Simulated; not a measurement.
Geometry relaxation, with input and output: SrWO4 (part 2 of 2)

The same run, continued: SrWO4 (R-3m, 6 atoms in the cell); DFT, r2SCAN+rVV10, plane waves, PAW, no spin polarisation; cutoff 500 eV, 8×8×8 k-mesh, Fermi–Dirac smearing of 0.03 eV. The structure was built on a prototype by a generator; it need not be a known phase. The geometry comes from this level: PBEsol.

Geometry of the input (Å; fractional positions):
```
1.8473  1.0665  6.0748
-1.8473  1.0665  6.0748
0.0000  -2.1331  6.0748
Sr 0.0000  0.0000  0.0000
W  0.5000  0.5000  0.5000
O  0.6022  0.6022  0.6022
O  0.8437  0.8437  0.8437
O  0.1563  0.1563  0.1563
O  0.3978  0.3978  0.3978
```

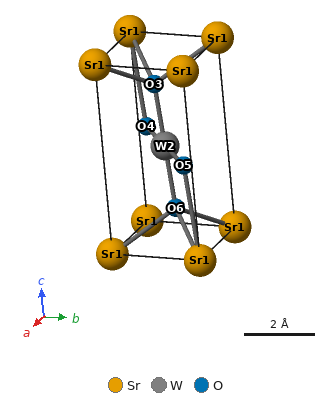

Figure 1. The geometry at step 3 of the log (ball-and-stick view of the reduced cell, seen slightly off an axis; atoms are numbered from 1 in the order of the input).

Output, continued
```
SCF iter   1: F=—  HF=-16226.270964 eV  |F-HF|=—  |Δ(HF+E_count)|=         —  Δρ=1.47e-5  dr2=3.22e-8  dr2_τ=8.12e-8  ethr=1.64e-6  ⟨swp⟩=3.3  Hψ=15244  notcnv=0
eigensolver tolerance schedule: the retry pair's looser diagonalisation over-reported the residual by 24404.17 of it (diagonalisation noise at an unbounded share of the residual, at the tolerance the schedule requests for it); recorded, not acted on — ethr = c·dr2/N_el stays at c = 1.0e-1
preconditioner: auto → Resta (q_TF=auto, 2.550 Å⁻¹)  ε∞=5.0  [insulator: Δε(μ)=2.246 eV  Ē_g=13.498 eV  σ=0.030 eV  W_gap=1.00  n_scr=22 (ndim 8)  ℏωp=27.0 eV  f_vac=0.040  D(μ)=0.00/eV (n_scr^D=0)  ε∞_Penn≈5.0]
SCF iter   2: F=—  HF=-16226.270966 eV  |F-HF|=—  |Δ(HF+E_count)|=   1.05e-6  Δρ=8.58e-6  dr2=1.78e-8  dr2_τ=1.05e-8  ethr=6.72e-11  ⟨swp⟩=4.0  Hψ=5437  notcnv=0
SCF iter   3: F=—  HF=-16226.270966 eV  |F-HF|=—  |Δ(HF+E_count)|=   3.12e-9  Δρ=4.53e-6  dr2=3.36e-9  dr2_τ=3.02e-9  ethr=3.71e-11  ⟨swp⟩=2.2  Hψ=2789  notcnv=0
SCF iter   4: F=—  HF=-16226.270966 eV  |F-HF|=—  |Δ(HF+E_count)|=   2.34e-9  Δρ=1.54e-6  dr2=5.23e-10  dr2_τ=2.86e-10  ethr=7.00e-12  ⟨swp⟩=2.4  Hψ=3085  notcnv=0
SCF iter   5: F=—  HF=-16226.270966 eV  |F-HF|=—  |Δ(HF+E_count)|=  4.06e-10  Δρ=4.00e-7  dr2=1.11e-10  dr2_τ=1.42e-11  ethr=1.09e-12  ⟨swp⟩=2.0  Hψ=3141  notcnv=0
SCF iter   6: F=-16226.270966 eV  HF=-16226.270966 eV  |F-HF|=3.27e-11  |Δ(HF+E_count)|=  1.82e-12  Δρ=2.78e-7  dr2=5.26e-11  dr2_τ=6.18e-12  ethr=1.00e-12  ⟨swp⟩=7.1  Hψ=9627  notcnv=0
SCF 5 converged in 6 iterations: F = -16226.270966 eV  dr2 = 5.26e-11
relax step   5: F+E_penalty+E_count = -16226.27096553 eV  Δ(F+E_penalty+E_count) = -1.735e-4 eV  max|allowed force component| = 4.793e-3 eV/Å  Δτ_max = 0.0000 Å  P = +0.007 GPa  Ω = 72.057 Å³  stress off target by 5.61e-2 GPa  SCF on the basis re-selected at this cell (its energy is not comparable with the rows above)  (6 SCF iters)
basis re-selected at this cell: Δ(F+E_penalty+E_count) = -1.735e-4 eV, ΔP = -0.002 GPa vs the last step (what re-selecting the basis moved, of the pressure what is left beyond the Pulay correction that the steps carried, after the strain that the cell walked since its last selection, with what the two solves' SCF thresholds leave and, on support functions, any second-order correction that the steps lacked; it is no measure of the basis error at this ecutwfc). This SCF's stress stands 5.61e-2 GPa from its target on what of the cell is left free (relax.cell.stress_tol is 5.00e-2 GPa) and its largest allowed force component is 4.79e-3 eV/Å (relax.f_tol is 1.00e-2 eV/Å): not within both, so this SCF does not close the relaxation
Crystal: 6 atoms, lattice volume = 72.051 Å³
rVV10 density: all electrons in the spheres
iter 1 solved again at ethr=8.03e-9 eV; its pass at ethr=3.10e-3 eV (dr2=3.85e-6 eV) is discarded
SCF iter   1: F=—  HF=-16226.270964 eV  |F-HF|=—  |Δ(HF+E_count)|=         —  Δρ=1.29e-4  dr2=4.26e-6  dr2_τ=1.29e-4  ethr=8.03e-9  ⟨swp⟩=2.7  Hψ=9880  notcnv=0
preconditioner: auto → Resta (q_TF=auto, 2.550 Å⁻¹)  ε∞=5.0  [insulator: Δε(μ)=2.248 eV  Ē_g=13.498 eV  σ=0.030 eV  W_gap=1.00  n_scr=22 (ndim 8)  ℏωp=27.0 eV  f_vac=0.040  D(μ)=0.00/eV (n_scr^D=0)  ε∞_Penn≈5.0]
SCF iter   2: F=—  HF=-16226.270973 eV  |F-HF|=—  |Δ(HF+E_count)|=   8.70e-6  Δρ=6.86e-5  dr2=1.65e-6  dr2_τ=1.07e-7  ethr=8.03e-9  ⟨swp⟩=2.0  Hψ=3164  notcnv=0
SCF iter   3: F=—  HF=-16226.270973 eV  |F-HF|=—  |Δ(HF+E_count)|=   7.25e-8  Δρ=2.18e-5  dr2=2.63e-7  dr2_τ=5.90e-8  ethr=3.44e-9  ⟨swp⟩=2.0  Hψ=2882  notcnv=0
SCF iter   4: F=—  HF=-16226.270973 eV  |F-HF|=—  |Δ(HF+E_count)|=   4.20e-8  Δρ=9.92e-6  dr2=4.50e-8  dr2_τ=9.94e-9  ethr=5.48e-10  ⟨swp⟩=2.0  Hψ=3144  notcnv=0
SCF iter   5: F=—  HF=-16226.270973 eV  |F-HF|=—  |Δ(HF+E_count)|=   1.24e-8  Δρ=5.77e-6  dr2=1.06e-8  dr2_τ=1.50e-9  ethr=9.38e-11  ⟨swp⟩=2.0  Hψ=2694  notcnv=0
SCF iter   6: F=-16226.270973 eV  HF=-16226.270973 eV  |F-HF|=1.30e-9  |Δ(HF+E_count)|=   9.08e-9  Δρ=1.86e-6  dr2=1.88e-9  dr2_τ=3.05e-10  ethr=1.64e-11  ⟨swp⟩=8.1  Hψ=11701  notcnv=0
SCF 6 converged in 6 iterations: F = -16226.270973 eV  dr2 = 1.88e-9
relax step   6: F+E_penalty+E_count = -16226.27097301 eV  Δ(F+E_penalty+E_count) = -7.472e-6 eV  max|allowed force component| = 1.138e-3 eV/Å  Δτ_max = 0.0012 Å  P = +0.007 GPa  Ω = 72.051 Å³  energy of the carried Pulay correction = +1.773e-6 eV  (6 SCF iters, dr2 threshold 7.88e-9 eV, accepted)
rVV10 density: all electrons in the spheres
iter 1 solved again at ethr=1.64e-6 eV; its pass at ethr=3.10e-3 eV (dr2=7.87e-4 eV) is discarded
SCF iter   1: F=—  HF=-16226.270967 eV  |F-HF|=—  |Δ(HF+E_count)|=         —  Δρ=4.99e-6  dr2=1.83e-8  dr2_τ=2.87e-9  ethr=1.64e-6  ⟨swp⟩=3.3  Hψ=15224  notcnv=0
eigensolver tolerance schedule: the retry pair's looser diagonalisation over-reported the residual by 43055.18 of it (diagonalisation noise at an unbounded share of the residual, at the tolerance the schedule requests for it); recorded, not acted on — ethr = c·dr2/N_el stays at c = 1.0e-1
preconditioner: auto → Resta (q_TF=auto, 2.550 Å⁻¹)  ε∞=5.0  [insulator: Δε(μ)=2.248 eV  Ē_g=13.497 eV  σ=0.030 eV  W_gap=1.00  n_scr=22 (ndim 8)  ℏωp=27.0 eV  f_vac=0.040  D(μ)=0.00/eV (n_scr^D=0)  ε∞_Penn≈5.0]
SCF iter   2: F=—  HF=-16226.270965 eV  |F-HF|=—  |Δ(HF+E_count)|=   2.32e-6  Δρ=4.06e-6  dr2=1.01e-8  dr2_τ=3.64e-9  ethr=3.81e-11  ⟨swp⟩=4.4  Hψ=5738  notcnv=0
SCF iter   3: F=—  HF=-16226.270965 eV  |F-HF|=—  |Δ(HF+E_count)|=   1.91e-9  Δρ=1.56e-6  dr2=1.59e-9  dr2_τ=2.87e-10  ethr=2.10e-11  ⟨swp⟩=2.5  Hψ=2802  notcnv=0
SCF iter   4: F=—  HF=-16226.270965 eV  |F-HF|=—  |Δ(HF+E_count)|=  2.75e-10  Δρ=9.20e-7  dr2=6.14e-10  dr2_τ=7.75e-11  ethr=3.31e-12  ⟨swp⟩=1.0  Hψ=1954  notcnv=0
SCF iter   5: F=-16226.270965 eV  HF=-16226.270965 eV  |F-HF|=2.18e-11  |Δ(HF+E_count)|=  1.49e-10  Δρ=1.88e-7  dr2=4.09e-11  dr2_τ=3.06e-12  ethr=1.00e-12  ⟨swp⟩=6.2  Hψ=11662  notcnv=0
SCF 7 converged in 5 iterations: F = -16226.270965 eV  dr2 = 4.09e-11
relax step   7: F+E_penalty+E_count = -16226.27096472 eV  Δ(F+E_penalty+E_count) = +8.285e-6 eV  max|allowed force component| = 1.137e-3 eV/Å  Δτ_max = 0.0000 Å  P = +0.007 GPa  Ω = 72.051 Å³  stress off target by 1.52e-2 GPa  SCF on the basis re-selected at this cell (its energy is not comparable with the rows above)  (5 SCF iters)
basis re-selected at this cell: Δ(F+E_penalty+E_count) = +8.285e-6 eV, ΔP = +0.000 GPa vs the last step (what re-selecting the basis moved, of the pressure what is left beyond the Pulay correction that the steps carried, after the strain that the cell walked since its last selection, with what the two solves' SCF thresholds leave and, on support functions, any second-order correction that the steps lacked; it is no measure of the basis error at this ecutwfc). This SCF's stress stands 1.52e-2 GPa from its target on what of the cell is left free (relax.cell.stress_tol is 5.00e-2 GPa) and its largest allowed force component is 1.14e-3 eV/Å (relax.f_tol is 1.00e-2 eV/Å): within both
SCF converged after 5 iterations
Free energy (F): -16226.270965 eV
Harris-Foulkes:  -16226.270965 eV  (|F-HF|=2.18e-11)
Internal energy: -16226.270965 eV  (E = F + TS)
E sigma→0 (E₀):  -16226.270965 eV
Fermi energy:    11.698193 eV
--- Per-component energies (eV) ---
  E_band       = -284.069331
  E_kinetic    = 1402.188646
  E_local      = -3097.470550  (includes V_loc(G=0)·N_el)
  E_nonlocal   = 388.678978
  E_hartree    = 1076.776540
  E_xc         = -702.521438
  E_vxc        = -860.879026  (∫ρ·V_xc dr)
  E_paw        = -11946.430170  (= ΣΔE_a)
  E_vpaw       = -319.539890  (= ΣTr[D̂ρ^β])
  E_aug_tail   = 0.003027  (compensation charges beyond the density's cutoff)
  E_vtau       = 49.396627  (kinetic-family band-sum trace: ∫τ·v_τ [+ j·A + Jᵃ·Aᵃ] dr)
  E_ewald      = -3346.634248
  E_core_change = -0.861749  (= ΣΔE_core)
  E_smearing   = -0.000000  (= −TS)
  E_closure    = -0.000000  (closes the sum)
  Σ components = -16226.270965   (vs F -16226.270965, Δ=0.00e0)
--- Forces (eV/Å), atoms counted from 1 ---
  atom   1  Sr     0.00000000     0.00000000     0.00000000
  atom   2  W      0.00000000     0.00000000    -0.00000000
  atom   3  O     -0.00000000     0.00000000    -0.00113671
  atom   4  O     -0.00000000     0.00000000    -0.00096089
  atom   5  O      0.00000000    -0.00000000     0.00096089
  atom   6  O      0.00000000    -0.00000000     0.00113671
  max |Σ_I F_I| component: 4.63e-18 eV/Å
--- Stress (GPa, compression-positive) ---
        0.015168      -0.000000       0.000000
       -0.000000       0.015168       0.000000
        0.000000       0.000000      -0.010093
  P = ⅓ Tr σ = 0.0067 GPa (0.067 kbar)
--- Band table (eV; the first three rows and the last of 65) ---
  k-point 0: bands = ["-66.7130", "-30.3713", "-30.0240", "-30.0240", "-23.2199", "-10.0874", "-8.5901", "-8.1166", "-6.0643", "-4.4600", "-4.4600", "-3.8617", "3.2480", "3.2480", "4.4654", "6.3135", "6.3135", "6.6176", "8.1484", "8.1484", "8.8124", "9.4282", "10.0507", "10.0507", "12.7905", "12.7905", "16.4159", "16.6097", "17.4336", "17.4336"]
  k-point 1: bands = ["-66.7126", "-30.3703", "-30.0399", "-30.0271", "-23.2056", "-9.9176", "-8.6653", "-8.0533", "-6.3075", "-4.4917", "-4.4538", "-3.9602", "3.4530", "3.8010", "4.5949", "5.7605", "6.3746", "7.3390", "7.8821", "8.0400", "8.6540", "9.0777", "9.6255", "9.8674", "12.8556", "13.0165", "16.7357", "16.9933", "17.2363", "17.2426"]
  k-point 2: bands = ["-66.7119", "-30.3677", "-30.0780", "-30.0348", "-23.1708", "-9.4928", "-8.8025", "-7.8957", "-6.8555", "-4.5667", "-4.4921", "-4.1556", "4.0304", "4.8183", "4.9185", "5.5896", "6.5272", "7.2134", "7.7671", "7.7721", "8.2558", "8.5500", "9.2860", "9.3252", "13.0001", "13.5452", "16.0465", "16.8770", "17.1068", "17.4636"]
  k-point 64: bands = ["-66.7130", "-30.3717", "-30.0240", "-30.0240", "-23.2171", "-10.1712", "-8.8246", "-7.6467", "-6.0653", "-4.4624", "-4.4624", "-4.0942", "3.2607", "3.2607", "5.3623", "6.2554", "6.9605", "6.9605", "7.2227", "7.2227", "7.7376", "9.5788", "9.9583", "9.9583", "13.4481", "13.4481", "16.7766", "17.4440", "17.4440", "17.9462"]
--- Relaxed structure (5 steps of the walk, 5 accepted, 2 SCFs on fresh bases) ---
  F+E_penalty+E_count = -16226.27096472 eV   max|allowed force component| = 1.137e-3 eV/Å   (the final SCF, on the basis selected at the relaxed cell)
  cell:  # Å, volume = 72.0515 Å³
    - [1.8492042350242681, 1.067638561333124, 6.082504529063019]
    - [-1.8492042350242681, 1.067638561333124, 6.082504529063019]
    - [-7.80454715084304e-35, -2.1352771273004465, 6.082504528249597]
  atoms:
    - { symbol: Sr, position: [-2.6771376482998977e-20, -2.6771376482998983e-20, -2.677137650479263e-20] }
    - { symbol: W, position: [0.5, 0.5, 0.5000000000000001] }
    - { symbol: O, position: [0.6017861211248303, 0.6017861211248303, 0.6017861211248305] }
    - { symbol: O, position: [0.8438053917345257, 0.8438053917345257, 0.8438053917345257] }
    - { symbol: O, position: [0.15619460826547427, 0.15619460826547427, 0.15619460826547427] }
    - { symbol: O, position: [0.3982138788751695, 0.3982138788751695, 0.39821387887516957] }
```

File rho_z.tsv
```
# z_ang	rho[e/angstrom^3]
# format = dft-planar-average/11
# lattice	1.849204235	1.067638561	6.082504529
# lattice	-1.849204235	1.067638561	6.082504529
# lattice	-0.000000000	-2.135277127	6.082504528
# sites	6
# site	38	0.000000000	0.000000000	-0.000000000
# site	74	-0.000000000	-0.000000002	9.123756793
# site	8	-0.000000000	-0.000000003	10.981100421
# site	8	-0.000000000	-0.000000004	15.397350350
# site	8	-0.000000000	-0.000000001	2.850163236
# site	8	-0.000000000	-0.000000002	7.266413165
0.000000	5.545245e-1
0.201450	5.634586e-1
0.402901	5.845889e-1
0.604351	6.054537e-1
0.805802	6.152777e-1
1.007252	6.095686e-1
1.208703	5.913063e-1
1.410153	5.715341e-1
1.611604	5.656378e-1
1.813054	5.851452e-1
2.014505	6.319845e-1
2.215955	6.974715e-1
2.417406	7.655503e-1
2.618856	8.210535e-1
2.820307	8.572641e-1
3.021757	8.758386e-1
3.223208	8.813035e-1
3.424658	8.758386e-1
3.626109	8.572641e-1
3.827559	8.210535e-1
4.029010	7.655503e-1
4.230460	6.974715e-1
4.431910	6.319845e-1
4.633361	5.851452e-1
4.834811	5.656378e-1
5.036262	5.715341e-1
5.237712	5.913063e-1
5.439163	6.095686e-1
5.640613	6.152777e-1
5.842064	6.054537e-1
6.043514	5.845889e-1
6.244965	5.634586e-1
```

File v_z.tsv
```
# z_ang	v_es[eV]	v_tot[eV]
# format = dft-planar-average/11
# xc	r2scan
# density_cutoff_ev	2500
# datasets	Sr=:simpson_from_first_knot:soft:shift=0	W=:simpson_from_first_knot:soft:shift=0	O=:simpson_from_first_knot:soft:shift=0
# lattice	1.849204235	1.067638561	6.082504529
# lattice	-1.849204235	1.067638561	6.082504529
# lattice	-0.000000000	-2.135277127	6.082504528
# sites	6
# site	38	0.000000000	0.000000000	-0.000000000
# site	74	-0.000000000	-0.000000002	9.123756793
# site	8	-0.000000000	-0.000000003	10.981100421
# site	8	-0.000000000	-0.000000004	15.397350350
# site	8	-0.000000000	-0.000000001	2.850163236
# site	8	-0.000000000	-0.000000002	7.266413165
0.000000	1.755322e0	-9.859654e0
0.201450	1.974672e0	-9.652414e0
0.402901	2.517022e0	-9.116513e0
0.604351	3.216271e0	-8.393065e0
0.805802	4.074900e0	-7.497605e0
1.007252	5.040277e0	-6.509066e0
1.208703	5.800143e0	-5.739945e0
1.410153	6.132963e0	-5.402876e0
1.611604	6.077233e0	-5.513205e0
1.813054	5.755412e0	-5.970219e0
2.014505	5.296756e0	-6.593365e0
2.215955	4.836037e0	-7.253825e0
2.417406	4.334996e0	-7.968922e0
2.618856	3.643868e0	-8.833898e0
2.820307	2.960583e0	-9.694709e0
3.021757	2.535161e0	-1.029938e1
3.223208	2.395762e0	-1.051627e1
3.424658	2.535161e0	-1.029938e1
3.626109	2.960583e0	-9.694709e0
3.827559	3.643868e0	-8.833898e0
4.029010	4.334996e0	-7.968922e0
4.230460	4.836037e0	-7.253825e0
4.431910	5.296756e0	-6.593365e0
4.633361	5.755412e0	-5.970219e0
4.834811	6.077233e0	-5.513205e0
5.036262	6.132963e0	-5.402876e0
5.237712	5.800143e0	-5.739945e0
5.439163	5.040277e0	-6.509066e0
5.640613	4.074900e0	-7.497605e0
5.842064	3.216271e0	-8.393065e0
6.043514	2.517022e0	-9.116513e0
6.244965	1.974672e0	-9.652414e0
```

Trajectory as extended XYZ (Å, eV, eV/Å), 7 frames, from step=1 to step=7
```
6
Lattice="1.8473 1.0665 6.0748 -1.8473 1.0665 6.0748 0.0000 -2.1331 6.0748" Properties=species:S:1:pos:R:3:forces:R:3 step=1 energy=-16226.26899 pressure_GPa=0.19
Sr    0.0000    0.0000    0.0000    0.0000   0.0000   0.0000
W     0.0000    0.0000    9.1122    0.0000   0.0000   0.0000
O     0.0000    0.0000   10.9748    0.0000   0.0000  -0.2420
O     0.0000    0.0000   15.3756    0.0000   0.0000   0.0129
O     0.0000    0.0000    2.8488    0.0000   0.0000  -0.0129
O     0.0000    0.0000    7.2496    0.0000   0.0000   0.2420
6
Lattice="1.8488 1.0674 6.1038 -1.8488 1.0674 6.1038 0.0000 -2.1348 6.1038" Properties=species:S:1:pos:R:3:forces:R:3 step=2 energy=-16226.27000 pressure_GPa=-0.27
Sr    0.0000    0.0000    0.0000    0.0000   0.0000   0.0000
W     0.0000    0.0000    9.1558    0.0000   0.0000   0.0000
O     0.0000    0.0000   11.0132    0.0000   0.0000   0.0674
O     0.0000    0.0000   15.4493    0.0000   0.0000   0.0045
O     0.0000    0.0000    2.8622    0.0000   0.0000  -0.0045
O     0.0000    0.0000    7.2983    0.0000   0.0000  -0.0674
6
Lattice="1.8488 1.0674 6.0865 -1.8488 1.0674 6.0865 0.0000 -2.1348 6.0865" Properties=species:S:1:pos:R:3:forces:R:3 step=3 energy=-16226.27076 pressure_GPa=-0.00
Sr    0.0000    0.0000    0.0000    0.0000   0.0000   0.0000
W     0.0000    0.0000    9.1298    0.0000   0.0000   0.0000
O     0.0000    0.0000   10.9877    0.0000   0.0000  -0.0091
O     0.0000    0.0000   15.4059    0.0000   0.0000   0.0053
O     0.0000    0.0000    2.8537    0.0000   0.0000  -0.0053
O     0.0000    0.0000    7.2719    0.0000   0.0000   0.0091
6
Lattice="1.8491 1.0676 6.0836 -1.8491 1.0676 6.0836 0.0000 -2.1352 6.0836" Properties=species:S:1:pos:R:3:forces:R:3 step=4 energy=-16226.27079 pressure_GPa=0.01
Sr    0.0000    0.0000    0.0000    0.0000   0.0000   0.0000
W     0.0000    0.0000    9.1253    0.0000   0.0000   0.0000
O     0.0000    0.0000   10.9828    0.0000   0.0000  -0.0047
O     0.0000    0.0000   15.3988    0.0000   0.0000   0.0032
O     0.0000    0.0000    2.8519    0.0000   0.0000  -0.0032
O     0.0000    0.0000    7.2678    0.0000   0.0000   0.0047
6
Lattice="1.8491 1.0676 6.0836 -1.8491 1.0676 6.0836 0.0000 -2.1352 6.0836" Properties=species:S:1:pos:R:3:forces:R:3 step=5 energy=-16226.27097 pressure_GPa=0.01
Sr    0.0000    0.0000    0.0000    0.0000   0.0000   0.0000
W     0.0000    0.0000    9.1253    0.0000   0.0000   0.0000
O     0.0000    0.0000   10.9828    0.0000   0.0000  -0.0048
O     0.0000    0.0000   15.3988    0.0000   0.0000   0.0032
O     0.0000    0.0000    2.8519    0.0000   0.0000  -0.0032
O     0.0000    0.0000    7.2678    0.0000   0.0000   0.0048
6
Lattice="1.8492 1.0676 6.0825 -1.8492 1.0676 6.0825 0.0000 -2.1353 6.0825" Properties=species:S:1:pos:R:3:forces:R:3 step=6 energy=-16226.27097 pressure_GPa=0.01
Sr    0.0000    0.0000    0.0000    0.0000   0.0000   0.0000
W     0.0000    0.0000    9.1238    0.0000   0.0000   0.0000
O     0.0000    0.0000   10.9811    0.0000   0.0000  -0.0011
O     0.0000    0.0000   15.3973    0.0000   0.0000  -0.0010
O     0.0000    0.0000    2.8502    0.0000   0.0000   0.0010
O     0.0000    0.0000    7.2664    0.0000   0.0000   0.0011
6
Lattice="1.8492 1.0676 6.0825 -1.8492 1.0676 6.0825 0.0000 -2.1353 6.0825" Properties=species:S:1:pos:R:3:forces:R:3 step=7 energy=-16226.27096 pressure_GPa=0.01
Sr    0.0000    0.0000    0.0000    0.0000   0.0000   0.0000
W     0.0000    0.0000    9.1238    0.0000   0.0000   0.0000
O     0.0000    0.0000   10.9811    0.0000   0.0000  -0.0011
O     0.0000    0.0000   15.3973    0.0000   0.0000  -0.0010
O     0.0000    0.0000    2.8502    0.0000   0.0000   0.0010
O     0.0000    0.0000    7.2664    0.0000   0.0000   0.0011
```

Summary

| quantity | value |
| --- | --- |
| outcome | converged |
| space group (tolerance 0.01 Å) | R-3m (166) |
| electrons treated | 48 |
| free energy | −16226.2710 eV |
| Fermi energy | 11.698 eV |
| gap on the k-point mesh | 2.25 eV |
| pressure | 0.01 GPa |
| final volume | 72.05 Å³ |
| largest force (length of the vector) at the end | 0.001 eV/Å |
| final cell | a = 6.446 Å, b = 6.446 Å, c = 6.446 Å, α = 33.34°, β = 33.34°, γ = 33.34° |
| hardware | 2 threads of Intel Xeon @ 2.50GHz (Skylake/Cascade Lake), 32 GiB of memory available, shared host |
| wall time | 91 s (CPU time 3 min) |
| peak memory | 0.8 GiB |

Spin–orbit coupling is left out, which matters for W.
